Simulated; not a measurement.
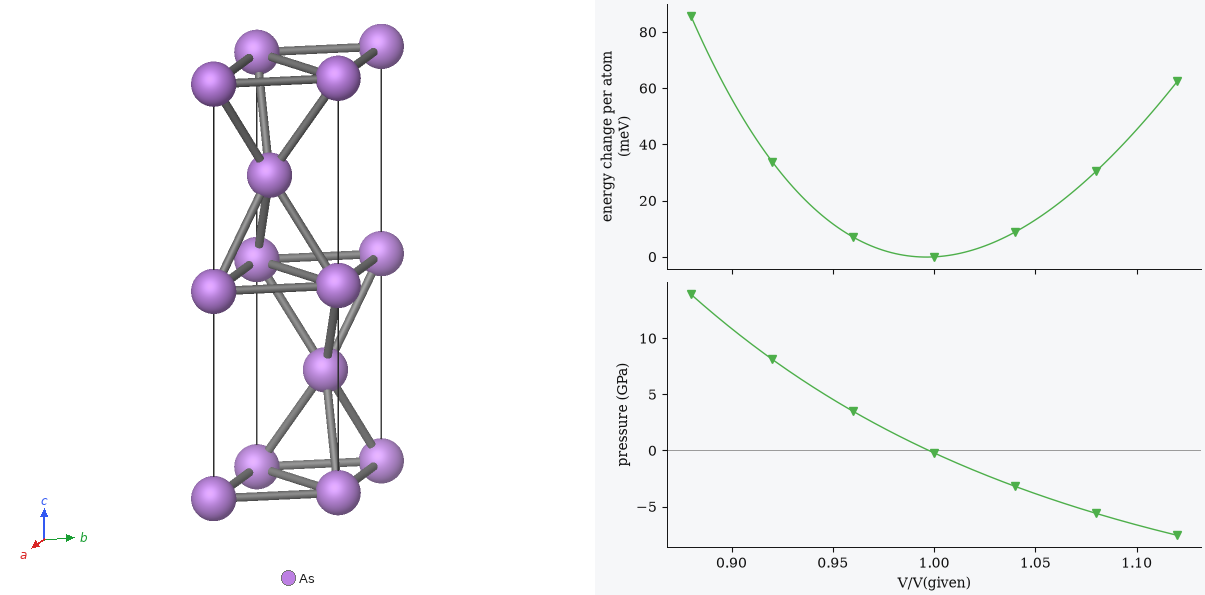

Computed with an electronic-structure code: plane-wave DFT, scalar-relativistic PAW made under PBE with cores redone for the functional, no dispersion; the given relaxed cell is scaled uniformly, energy at zero smearing counts from the unscaled cell, pressure at the given Fermi-Dirac smearing is positive in compression. Level: r2SCAN, no spin polarisation.

| setting | value |
| --- | --- |
| wave cutoff | 500 eV |
| smearing width | 0.1 eV |
| k mesh | 14×14×4 |

Cell as given: a = 2.958 Å, b = 2.958 Å, c = 10.068 Å, α = 90.00°, β = 90.00°, γ = 120.00°; 4 atoms.

Caption: Energy change per atom and pressure against V/V(given) for As, space group P6_3/mmc (No. 194). The conventional cell is drawn beside the plot.

V(given) is 19.07 Å³/atom.

A third-order Birch–Murnaghan fit gives V0 = 19.00 Å³/atom, B0 = 84.6 GPa and B′ = 4.5. The energy change per atom is 85.63 meV at V/V(given) 0.88 and 62.37 meV at 1.12; the lowest computed point is at V/V(given) 1.00 (0.00 meV), in a single well. The pressure falls from 13.91 GPa at V/V(given) 0.88 to −7.56 GPa at 1.12, and changes sign near 1.00.

Cost: 7 timed runs behind this (r2SCAN equation of state; inputs of 4 atoms) needed 21 to 35 s of wall time each (median 28 s), on one thread of Intel Xeon Platinum 8259CL (Skylake/Cascade Lake). The hosts were shared, and the program was a development build.
